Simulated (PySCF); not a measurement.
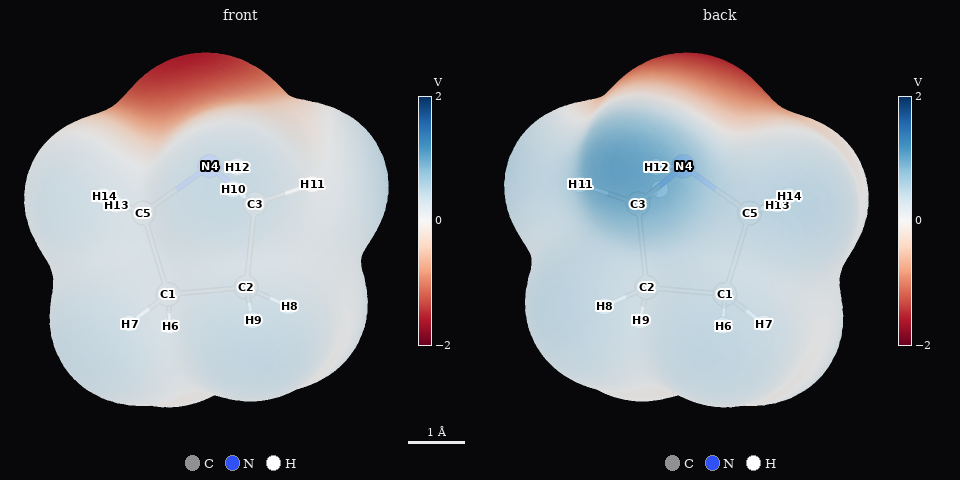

The picture shows: C₄H₉N. The molecular electrostatic potential painted on the density surface at 0.001 e/bohr³, seen from the front and from behind; red is negative and blue positive.

Geometry: PBE0-D3(BJ)/def2-TZVP.

Computed with PBE0/pcSseg-2, SCF density, gas phase, non-relativistic in PySCF.

```yaml
atoms:
  - { symbol: C, position_ang: [-0.0051, -1.0619, -0.5138] }
  - { symbol: C, position_ang: [1.1612, -0.1289, -0.1367] }
  - { symbol: C, position_ang: [0.4965, 0.9635, 0.7112] }
  - { symbol: N, position_ang: [-0.8792, 1.0662, 0.2433] }
  - { symbol: C, position_ang: [-1.2653, -0.3153, -0.0229] }
  - { symbol: H, position_ang: [-0.0388, -1.2316, -1.5919] }
  - { symbol: H, position_ang: [0.0857, -2.0416, -0.0403] }
  - { symbol: H, position_ang: [1.6035, 0.3139, -1.0329] }
  - { symbol: H, position_ang: [1.9616, -0.6460, 0.3961] }
  - { symbol: H, position_ang: [0.4783, 0.6643, 1.7654] }
  - { symbol: H, position_ang: [1.0005, 1.9300, 0.6550] }
  - { symbol: H, position_ang: [-0.8889, 1.5855, -0.6277] }
  - { symbol: H, position_ang: [-2.0939, -0.3520, -0.7319] }
  - { symbol: H, position_ang: [-1.6207, -0.7579, 0.9133] }
```

### Describe the electrostatic potential map.

The most negative region (about −1.5 V, or −35 kcal/mol for a unit charge) lies over N4, the most positive (about +1.0 V, or +23 kcal/mol for a unit charge) over H12. N4 is a likely acceptor of a hydrogen bond.

### How polar is the molecule by this calculation?

Its dipole moment is 1.31 D.

Timing: the PBE0/pcSseg-2 NMR shielding run behind this (14 atoms in its input) took 44 s on one thread of Arm Neoverse V1, with a peak memory of 1.3 GiB. The host was shared, so the time is rough.
